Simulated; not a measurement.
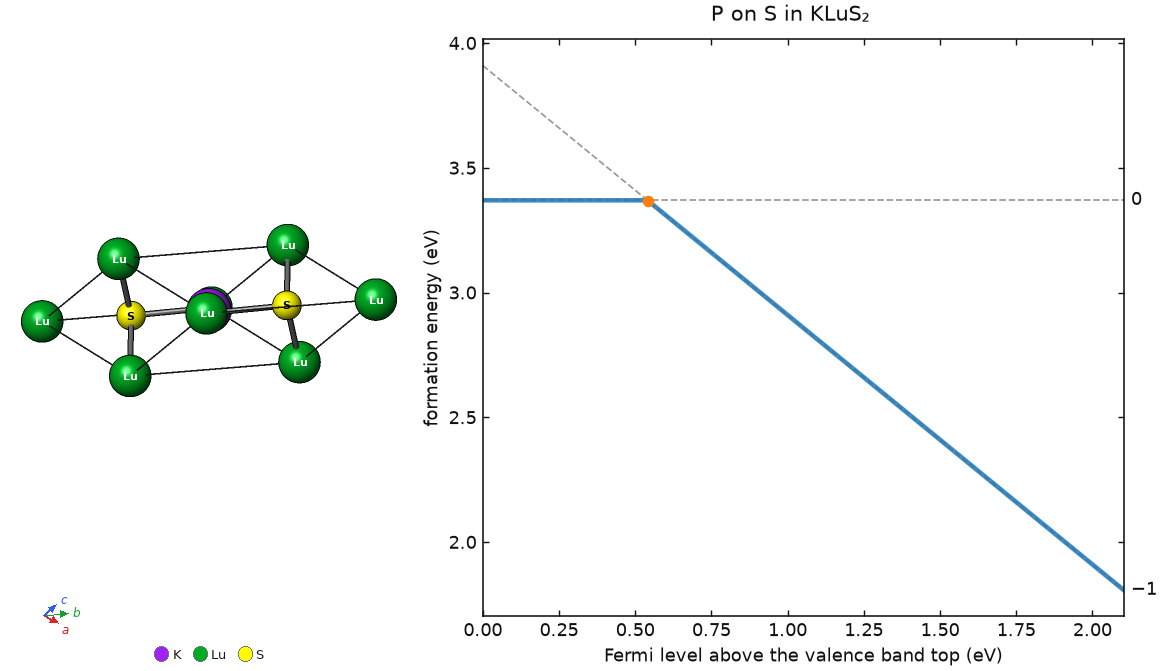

Figure. Formation energy of each charge state against the Fermi level for P on S in KLuS₂. The thick line follows the lowest charge state; the axis spans the host's computed gap. The cell is drawn beside the plot.

The stable charge changes at 0.54 eV (0/−1) above the valence band top. Of the charges run, the lowest is 0 at the valence band top, −1 at mid-gap and −1 at the conduction band bottom, 2.10 eV higher. With the Fermi level at mid-gap the formation energy is 2.9 eV against the elements' standard states.

Calculation: plane-wave DFT with PAW datasets, no spin-orbit coupling: charge states of a defect in a supercell, each relaxed, energies with the Fermi level at the host's valence band top, point-charge and alignment terms added, levels over that top; states with a carrier in a band of the host get no energy and no level, and a charge is named only where none of them lies lower; host gap over the whole zone. Level: PBEsol.

```
                setting                         value
host atoms in supercell                            28
            wave cutoff                        420 eV
                 k mesh                         2×2×2
                k shift  (0.5, 0.5, 0.5) (mesh steps)
                xc grid                             2
      gaussian smearing                       0.02 eV
     start displacement                           0 Å
   electrons started on               no chosen atoms
               host gap                      2.103 eV
```

Cell as given: a = 7.582 Å, b = 7.582 Å, c = 7.582 Å, α = 29.88°, β = 29.88°, γ = 29.88°; 4 atoms.

Limits of the calculation: bands were filled unevenly over the k points at some point of the run; net starting moment lost; no random start, atoms held to the supercell's symmetry; potential alignment in doubt; small supercell.

Wall-clock times with 28 atoms in the input: PBEsol single point, 4.5 s; PBEsol relaxation (2 runs), 50 to 78 s each. They ran on 8 threads of Intel Xeon Platinum 8259CL (Skylake/Cascade Lake). Launch command: `dft run input.yaml --threads 8 --pin off --max-ram 14336MiB --backend cpu --events-out ev --progress --plain --runs-dir out`. This isn't a like-for-like benchmark. The machines were shared, so the times are rough. The program was a development build.
